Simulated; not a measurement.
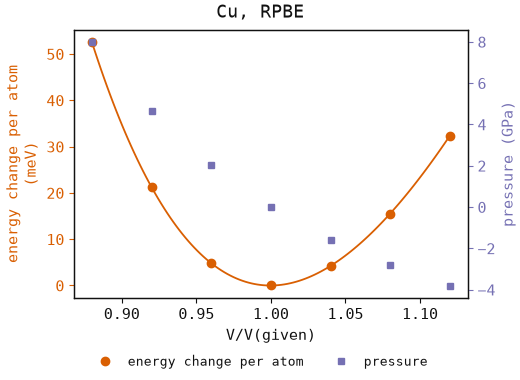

The picture above shows the energy change per atom and pressure against V/V(given) for Cu, space group Fd-3m (No. 227).

Cell as given: a = 3.850 Å, b = 3.850 Å, c = 3.850 Å, α = 60.00°, β = 60.00°, γ = 60.00°; 2 atoms.

How it was computed, with an electronic-structure code: plane-wave DFT, scalar-relativistic PAW made under PBE with cores redone for the functional, no dispersion; the given relaxed cell is scaled uniformly, energy at zero smearing counts from the unscaled cell, pressure at the given Fermi-Dirac smearing is positive in compression. Level: RPBE, no spin polarisation.

wave cutoff 420 eV; smearing width 0.1 eV; k mesh 11×11×11.

V(given) is 20.18 Å³/atom.

Tabulate the plotted points.

| V/V(given) | energy change per atom (meV) | pressure (GPa) |
| --- | --- | --- |
| 0.88 | 52.50 | 7.97 |
| 0.92 | 21.22 | 4.64 |
| 0.96 | 4.80 | 2.03 |
| 1.00 | 0.00 | 0.00 |
| 1.04 | 4.24 | −1.59 |
| 1.08 | 15.55 | −2.83 |
| 1.12 | 32.35 | −3.80 |

Timing: 7 timed runs behind this (RPBE equation of state; inputs of 2 atoms) took 1.2 to 1.9 s of wall time each (median 1.4 s), on 2 threads of Intel Xeon Platinum 8375C (Ice Lake). The hosts were shared, so the times are rough. The program was a development build.
